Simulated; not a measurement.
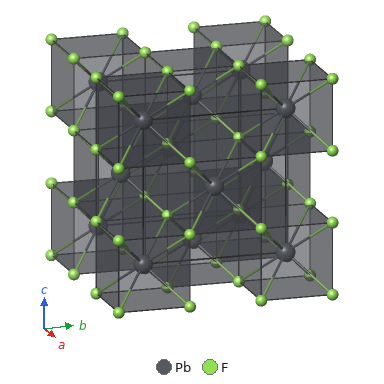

System: PbF₂, space group Fm-3m (No. 225) (cell built by us, not taken from a database). The picture shows the conventional cell.

Structure:
```
CELL_PARAMETERS angstrom
0.00000 2.96046 2.96046
2.96046 0.00000 2.96046
2.96046 2.96046 0.00000
ATOMIC_POSITIONS crystal
Pb 0.00000 0.00000 0.00000
F 0.25000 0.25000 0.25000
F 0.75000 0.75000 0.75000
```

How it was computed, with an electronic-structure code: plane-wave density functional theory, PAW datasets, Gaussian smearing 0.05 eV: harmonic lattice thermodynamics at fixed volume from displacements in the supercell given; kB is Boltzmann's constant. Level: r2SCAN, no spin polarisation.

PAW set soft_2; wave cutoff 500 eV; symmetry use detected; k mesh of unit cell 8×8×8; supercell (2, 2, 2).

Describe the result: the phonon free energy and phonon entropy against temperature. The temperature takes the values 100, 200, 300, 400, 500, 600, 700, 800, 900, 1000 K.

The phonon free energy falls from 23 meV/atom at temperature 100 K to −427 meV/atom at 1000 K. The phonon entropy rises from 1.659 kB/atom at temperature 100 K to 7.973 kB/atom at 1000 K. The zero point phonon energy is 28.4 meV/atom.

```
temperature (K)  phonon free energy (meV/atom)  phonon entropy (kB/atom)
            100                             23                     1.659
            200                              1                     3.314
            300                            -33                     4.435
            400                            -75                     5.263
            500                           -123                     5.916
            600                           -176                     6.454
            700                           -234                     6.911
            800                           -295                     7.308
            900                           -360                     7.659
           1000                           -427                     7.973
```

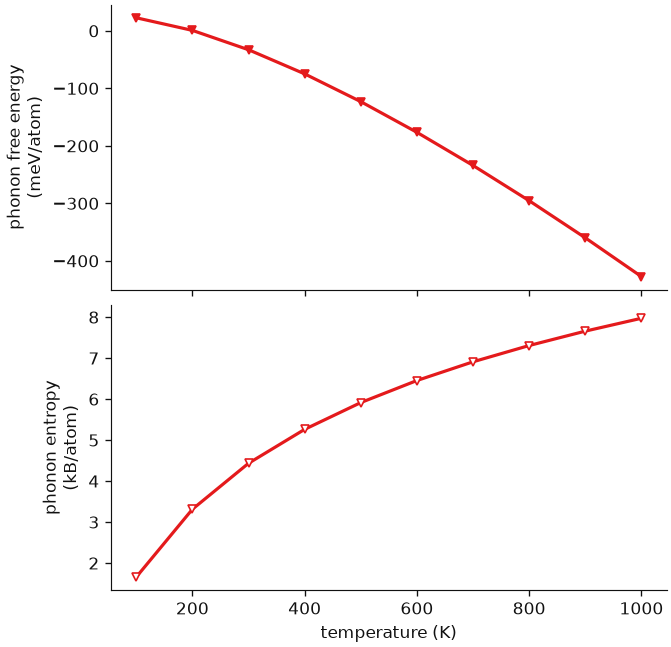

The r2SCAN phonon run behind this took 3.7 min on 4 threads of Intel Xeon at 2.5 GHz (Skylake/Cascade Lake), with a peak memory of 3.5 GiB. The command was `dft run input.yaml --threads 4 --pin off --max-ram 7168MiB --backend cpu --events-out ev --progress --plain --runs-dir out`. The host was shared, so the time is rough. The program was a development build.
